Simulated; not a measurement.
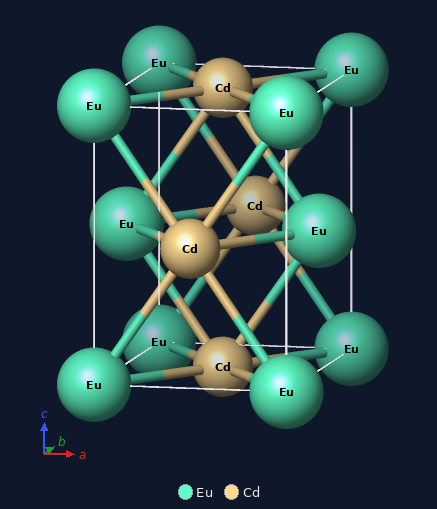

Ball-and-stick representation of a periodic structure, projected slightly off an axis. The frame is the unit cell; atoms at its boundary are shown with their periodic copies.

EuCd, a = 3.901 Å, b = 5.576 Å, c = 5.576 Å, α = 90.00°, β = 90.00°, γ = 90.00°. Strictly the space group is P4/mmm (No. 123, within 0.01 Å). It is a distorted form of a primitive cubic structure, space group Pm-3m (No. 221) within 0.25 Å: caesium chloride (CsCl, B2) type. The model was built from a structure type filled with these elements by a generator (whether the compound takes this form wasn't checked). Earlier steps of the study, as a rule a relaxation of our own, may have changed the cell and positions, so they can lie some per cent off the listed ones. It was run through an electronic-structure code as a DFT input.

This one geometry was computed with an electronic-structure code (DFT, plane waves, PAW) at four levels of theory: PBEsol, LDA, PBE and r2SCAN.

> Which level gives the highest pressure at this volume, and what does that say about its equilibrium volume?

Highest: PBE (0.0 GPa), which points to the largest equilibrium volume. Lowest, with the smallest volume: LDA (-4.3 GPa). Levels within 0.5 GPa of each other can't be told apart.

> How does the band gap change with the level of theory?

All levels give a metal.

> Collect the results in a table.

| level | cutoff (eV) | k-mesh of the run's cell | gap (eV) | pressure (GPa) | absolute moment (μB/atom) |
| --- | --- | --- | --- | --- | --- |
| PBEsol | 420 | 10×10×5 | metal | -2.4 | 3.60 |
| LDA | 420 | 10×10×5 | metal | -4.3 | 3.57 |
| PBE | 420 | 10×10×5 | metal | 0.0 | 3.61 |
| r2SCAN | 500 | 10×10×5 | metal | -0.6 | 3.70 |

Gaps are taken on the k-mesh or band path of each run.

Time and hardware: 4 timed runs behind this (inputs of 4 atoms) needed 35 s to 4.4 min of wall time each, on 2 threads of Arm Neoverse V2. For example: PBEsol single point, 35 s; LDA single point, 37 s; r2SCAN single point, 81 s. Launch command: `dft run input.yaml --threads 2 --pin off --max-ram 2662MiB --backend cpu --events-out ev --progress --plain --runs-dir out`. The times give a sense of scale, and aren't a controlled comparison. The hosts were shared, and the program was a development build.
